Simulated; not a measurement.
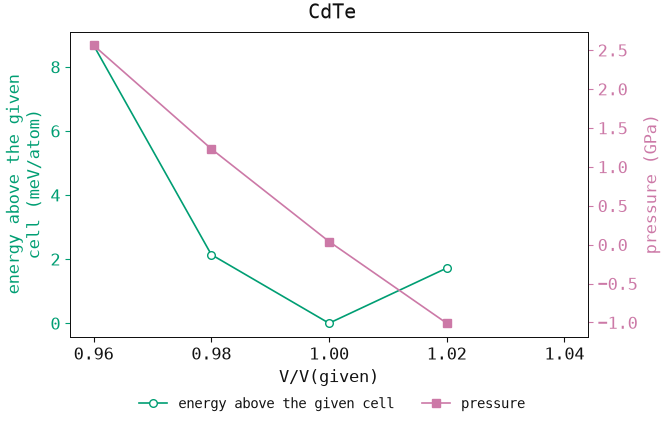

Plotted: energy above the given cell and pressure against V/V(given) for CdTe, space group Fm-3m (No. 225) (cell built by us, not taken from a database).

The given structure:
```
Cd Te
1.0
     0.00000    3.02844    3.02844
     3.02844    0.00000    3.02844
     3.02844    3.02844    0.00000
Cd Te
1 1
Cartesian
  3.0284 3.0284 3.0284
  0.0000 0.0000 0.0000
```

Calculation: plane-wave density functional theory, PAW datasets, Gaussian smearing 0.05 eV: equation of state, the given zero-pressure cell scaled in volume with shape and atoms relaxed (as far as symmetry leaves them free). Level: r2SCAN with D4, no spin polarisation. The state reached is without moments.

- exact exchange fraction: 0
- fraction rule: fixed
- exchange screening: 0 1/Å
- wave cutoff: 500 eV
- k mesh: 6×6×6

V(given) is 27.78 Å³/atom.

The point at V/V(given) 1.04 is left out of the plot. What does the calculation give there?

```
V/V(given)  energy above the given cell (meV/atom)  pressure (GPa)
      1.04                                    6.88           -1.95
```

Note: no spin-orbit coupling, which matters for these elements.

Cost: 5 of the runs behind this (inputs of 2 atoms) needed 1.2 s of wall time each, on 4 threads of Arm Neoverse V1. Launch command: `dft run input.yaml --threads 4 --pin off --max-ram 8192MiB --backend cpu --events-out ev --progress --plain --runs-dir out`. The hosts were shared with other jobs. The program was a development build.
